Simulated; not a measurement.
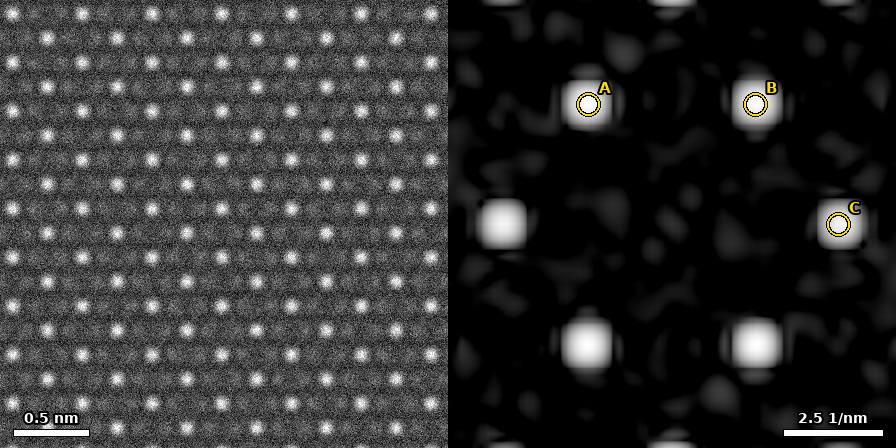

Phase-contrast TEM-like image of WO2 (P4_2/mnm, No. 136) along [100]. Simulated in the weak-phase-object approximation with neutral-atom potentials: 300 kV, Cs = −40 µm, defocus +106 Å (negative is underfocus), defocus spread 15 Å, aperture 1.15 1/Å. Shot noise was added. Model: coordinates from a relaxation with the program, DFT, PAW plane waves, pbe+U; the starting structure was generated, so it need not be a known form of this composition.

The right panel is the modulus of the image's Fourier transform on a logarithmic scale.

a = 4.669 Å, b = 4.669 Å, c = 3.262 Å, α = 90.00°, β = 90.00°, γ = 90.00°

### Index the marked spots and give their plane spacings (the zone axis points at the viewer; indices equivalent by symmetry, or all signs reversed, are as good).

A: (0 -1 1), d = 2.67 Å; B: (011), d = 2.67 Å; C: (020), d = 2.33 Å. A and B enclose 70°, and every spot obeys the zone law hu + kv + lw = 0 for [100].

The run behind this (6 atoms in its input) needed 73 s of wall time on 2 threads of AMD EPYC 7R43 (Zen 3), with a peak memory of 0.51 GiB. The host was shared with other jobs. The program was a development build.
